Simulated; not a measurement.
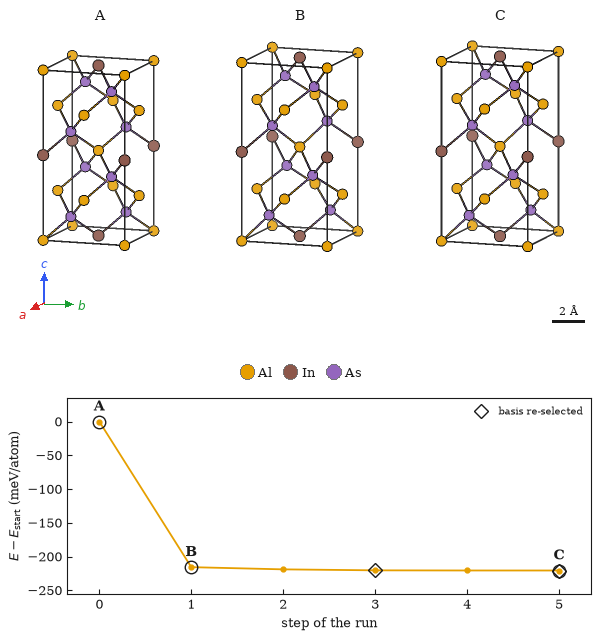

Frames of a relaxation of a crystal of Al$_{3}$InAs$_{4}$ (a generated structure, set up in I-42m) (coarse preliminary run), marked on the history of the run. A ball-and-stick model of the conventional cell (2 times the calculation's cell), seen slightly off an axis. Lengths and directions refer to the drawn axes.

Method: DFT PBE, scalar-relativistic, plane waves, PAW.

The input:
```yaml
crystal:
  lattice:
    - [-2.75808803, 2.75808803, 5.51617606]
    - [2.75808803, -2.75808803, 5.51617606]
    - [2.75808803, 2.75808803, -5.51617606]
  atoms:
    - { symbol: Al, position: [0.0, 0.0, 0.0] }
    - { symbol: Al, position: [0.25, 0.75, 0.5] }
    - { symbol: Al, position: [0.75, 0.25, 0.5] }
    - { symbol: In, position: [0.5, 0.5, 0.0] }
    - { symbol: As, position: [0.625, 0.625, 0.5] }
    - { symbol: As, position: [0.125, 0.125, 0.5] }
    - { symbol: As, position: [0.875, 0.375, 0.0] }
    - { symbol: As, position: [0.375, 0.875, 0.0] }
basis:
  ecutwfc: 420
kpoints:
  mp_grid: { grid: [4, 4, 4] }
hamiltonian:
  xc: pbe
scf:
  occupations: { method: gaussian, width: 0.1 }
  lower_state_search: "off"
output:
  forces: true
  stress: true
  eigenvalues: true
relax:
  adjacent_minimum: "off"
  f_tol: 0.04
  max_steps: 70
  cell: { stress_tol: 0.4 }
```

Launched with:
```bash
dft run input.yaml --threads 1 --pin off --max-ram 2560MiB --backend cpu --events-out ev --progress --plain --runs-dir out
```

Describe the path.

Over 3 accepted moves (5 points after the start) the energy falls by 221 meV per atom. Largest force component: 1.2 eV/Å at the start, 0.0025 eV/Å at the end. The pressure goes from 16.39 to 0.03 GPa. At 2 points the geometry stayed and the basis and grid were re-selected for the new cell (energy shift of 1.4 meV per atom at most each time). The largest moves relative to the cell, 0.13 Å, are those of As5, As6, As7 and As8. As5 goes along [2 2 −1]. Al and In stay in place. The drawn cell changes as follows: a = b 5.516 → 5.836 Å (+5.8 %), c 11.032 → 11.652 Å (+5.6 %); the volume changes by +18.2 %. Near-neighbour distances that change, for instance: In4–As5 2.389 → 2.653 Å, Al2–As5 2.389 → 2.492 Å, Al1–As5 2.389 → 2.475 Å. Bond angles that change, for instance: As5–Al1–As6 109.5° → 104.2°, Al2–As7–In4 109.5° → 106.5°, Al1–As7–Al2 109.5° → 112.2°. The space group stays I-42m (No. 121). The run took 120 s on 1 thread of Intel(R) Xeon(R) Processor @ 2.50GHz (Skylake/Cascade Lake), on a shared host, peak memory 0.51 GiB. Energy changes below include the shifts from bases selected anew. From step 0 to 1: As atoms move most (0.14 Å), volume +15.3 %, energy −216 meV per atom. From step 1 to 5: As atoms move most (0.02 Å), volume +2.5 %, energy −5.0 meV per atom.
